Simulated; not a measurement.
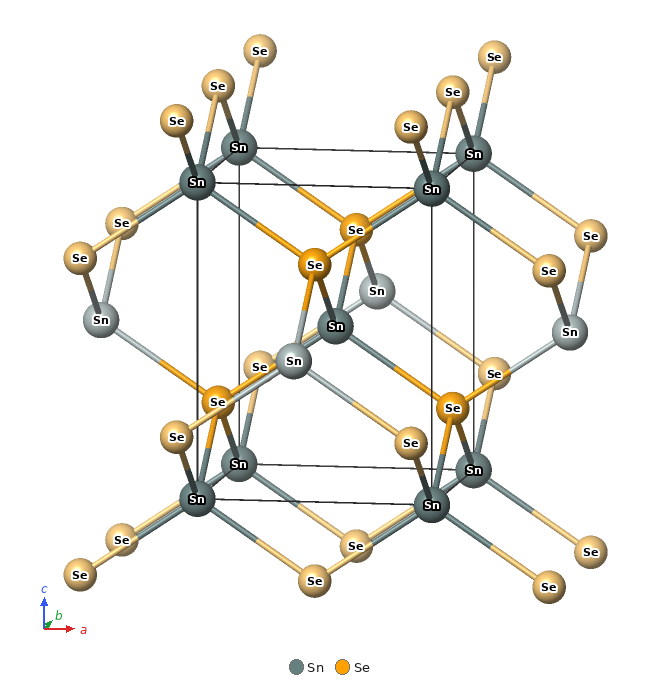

A ball-and-stick rendering, viewed slightly off an axis. One conventional unit cell is framed, with atoms on its boundary repeated. The bonded neighbours beyond the faces are included, in fainter colours.

SnSe, space group I-4m2 (No. 119), a = 5.007 Å, b = 5.007 Å, c = 6.728 Å, α = 90.00°, β = 90.00°, γ = 90.00°. The cell started as a structure type filled with these elements by a generator (whether the compound takes this form wasn't checked). The cell was then strained or its atoms displaced on purpose. It went into a calculation with the program.

This one geometry was computed with an electronic-structure code (DFT, plane waves, PAW) at three levels of theory: HSE06, PBE and r2SCAN. It was relaxed with r2SCAN and then strained.

How does the band gap change with the level of theory?

Answer. PBE: a gap of 0.27 eV, indirect; r2SCAN: a gap of 0.35 eV, indirect; HSE06: a gap of 0.49 eV, indirect.

Collect the results in a table.

Answer.
| level | cutoff (eV) | k-mesh of the run's cell | gap (eV) | pressure (GPa) |
| --- | --- | --- | --- | --- |
| HSE06 | 420 | 4×4×4 | 0.49 | -2.8 |
| PBE | 420 | 6×6×6 | 0.27 | -2.1 |
| r2SCAN | 500 | 6×6×6 | 0.35 | -2.9 |

Gaps are taken on the k-mesh, the band path or extra points of each run.

Wall time of the runs with 2 atoms in the input: PBE single point, 2.5 s; r2SCAN single point, 4.4 s; HSE06 single point, 34 s. They ran on 4 threads (processor not recorded). Launch command: `dft run input.yaml --threads 4 --pin off --max-ram 3686MiB --backend cpu --events-out ev --progress --plain --runs-dir out`. The times give a sense of scale, and aren't a controlled comparison. The program was a development build.
